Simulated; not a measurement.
CaCrO₃

```
Ca Cr O
1.0
     3.78026    0.00000    0.00000
     0.00000    3.78026    0.00000
     0.00000    0.00000    3.78026
Ca Cr O
1 1 3
Direct
  0.50000 0.50000 0.50000
  0.00000 0.00000 0.00000
  0.50000 0.00000 0.00000
  0.00000 0.50000 0.00000
  0.00000 0.00000 0.50000
```

Space group Pm-3m; a structure generated by program, which may or may not match a known phase; computed pressure about −7 GPa in this cell; spin-polarised.

Method: DFT PBEsol, scalar-relativistic, plane waves, PAW.

Core electrons are frozen (PAW), and the valence fields are smoothed inside the atomic spheres.

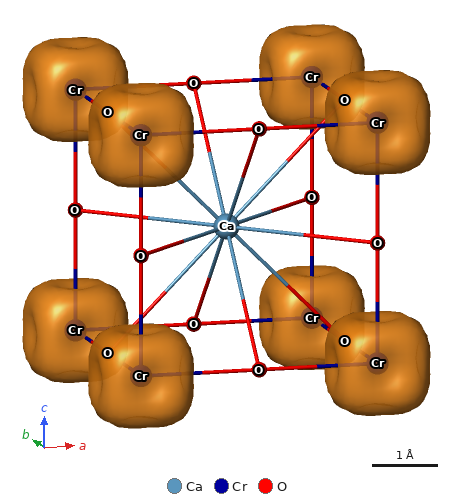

Figure 1. Isosurface of the magnetisation density (up minus down) at +0.15 e/Å³ (orange), seen slightly off an axis. Sticks mark near contacts.

> Which atoms carry the moments, and with what signs?

The largest spin moments sit on Cr: +1.5 μB in one cell of 5 atoms: parallel main moments, as the calculation's own cell holds one site of this kind. The cell of the calculation (5 atoms) carries 1.9 μB of net spin moment.

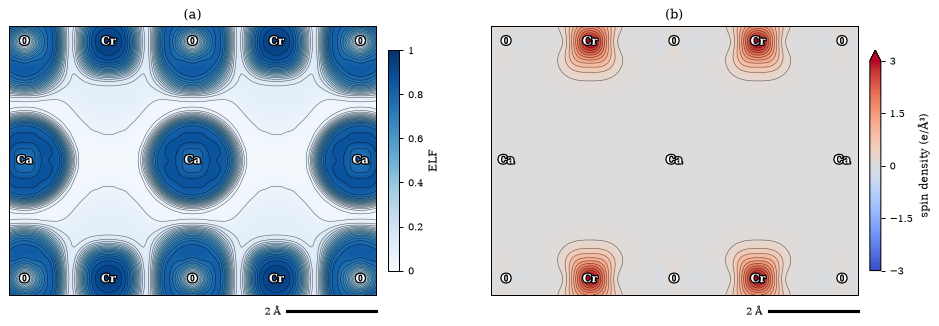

Figure 2. (a) electron localisation function; (b) spin density on the (011̄) plane of the conventional cell.

> Describe what can be read from this map.

Atoms in the plane: Ca, Cr and O. Cr–O (1.89 Å): the ELF peaks at about 0.80 in the valence shell of O, 0.6 Å from its nucleus, and is about 0.20 at the midpoint; no shared electron pair shows on this line. Ca–O (2.67 Å): the ELF is about 0.05 at the midpoint (no shared electron pair shows on this line). The features right at Ca and Cr lie inside the PAW spheres, where the map follows smoothed inner orbitals and isn't to be read closely.

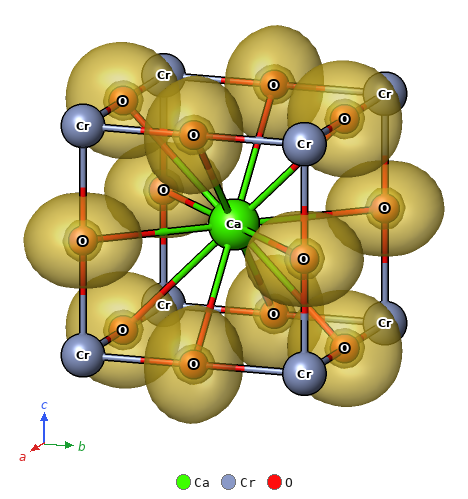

Figure 3. Isosurface of the electron localisation function at 0.65 (yellow), seen slightly off an axis. Only the valence region is drawn (cores and ρ < 0.01 e/Å³ removed). Sticks mark near contacts.

> What do the ELF domains correspond to?

The ELF exceeds this value in three regions wrapped around O (the valence shell of each), counted in one cell of 5 atoms. Any copies at cell faces, edges or corners count once.

> Which way does charge flow, and how much by Bader's partition?

Electrons move from Ca and Cr towards O. Bader charges: Ca +1.59, Cr +1.95 and O −1.18 e.

> Metal or insulator at this level of theory?

It has no gap at the Fermi level in this calculation; for some compounds with open d or f shells that is a failure of the functional, or of the magnetic order tried, and not a property.

Run time: the PBEsol single point behind this (5 atoms in its input) took 59 s of wall time on one thread of AMD EPYC 7R43 (Zen 3), with a peak memory of 0.49 GiB. The command was `dft run input.yaml --threads 1 --pin off --max-ram 2048MiB --backend cpu --events-out ev --progress --plain --runs-dir out`. The host was shared with other jobs. The program was a development build.
